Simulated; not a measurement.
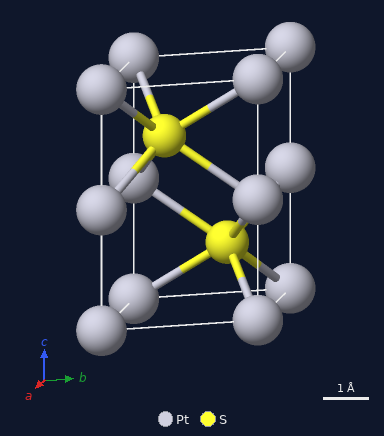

Drawn in the ball-and-stick manner and seen slightly off an axis. The edges of the conventional unit cell are marked.

PtS, space group P6_3/mmc (No. 194), a = 3.74 Å, b = 3.74 Å, c = 5.57 Å, α = 90.00°, β = 90.00°, γ = 120.00°.

The calculation used an electronic-structure code, DFT LDA, scalar-relativistic, plane waves, PAW, with a basis cut at 420 eV, a 10×10×6 k-point grid, Gaussian smearing of 0.05 eV, collinear spins.

> Classify it as metallic or gapped, with the value.

No gap: in this calculation bands cross the Fermi level.

> What pressure does the calculation give for this cell?

The computed pressure is -9.6 GPa (stretched: it would shrink). The stress isn't hydrostatic: its largest component is 11.1 GPa in size.

The structure was taken from a structure type filled with these elements by a generator (whether the compound takes this form wasn't checked). Earlier steps of the study, as a rule a relaxation of our own, may have changed the cell and positions, so they can lie some per cent off the listed ones. It was the input of a calculation with the program.

At this level of theory the run's own cell isn't at rest (stretched, at -10 GPa), so its distances can differ from those at equilibrium, the more so the softer the solid.

The LDA single point behind this (4 atoms in its input) took 1.9 s of wall time on 2 threads of AMD EPYC 9R45 (Zen 5), with a peak memory of 0.49 GiB. Launch command: `dft run input.yaml --threads 2 --pin off --max-ram 2662MiB --backend cpu --events-out ev --progress --plain --runs-dir out`. The host was shared, so the time is rough. The program was a development build.
